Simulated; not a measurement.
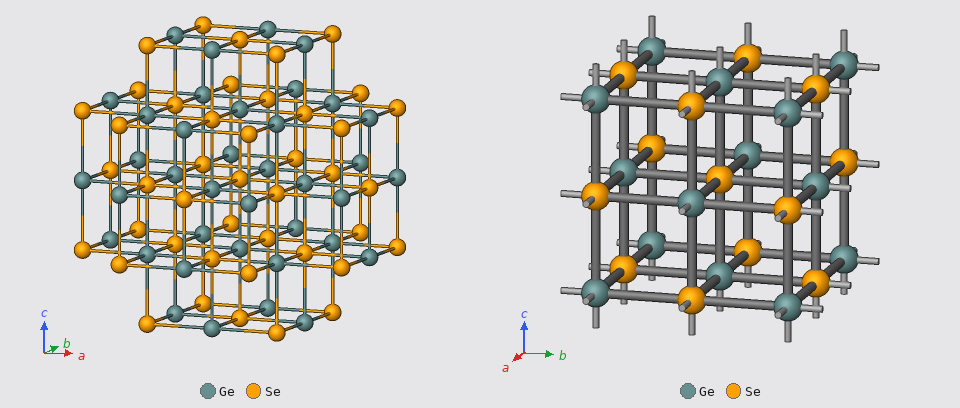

Left: the structure. Right: its underlying net. Nodes are coloured by element. Short stubs are edges that leave the cut-out.

GeSe (space group Fm-3m, No. 225): the input geometry of an electronic-structure calculation (not necessarily at equilibrium); the starting structure was generated, so it need not be a known form of this composition.

Bonds are taken as Ge–Se below 3.2 Å. Atoms with one bond or none are removed and atoms with two bonds are replaced by edges, until no such atom is left.

The result is a uninodal 6-connected, three-periodic net: Ge and Se are 6-connected nodes. It is the pcu net, known from NaCl, ReO3 and the B-X framework of perovskite. It is a single net, without interpenetration.

```csv
node,links,point symbol,coordination sequence
Ge and Se,6,4¹²·6³,6 18 38 66 102
```

Cost: the HSE06 single point behind this (2 atoms in its input) needed 10 s on 4 threads of Arm Neoverse N1. The host was shared, and the program was a development build.
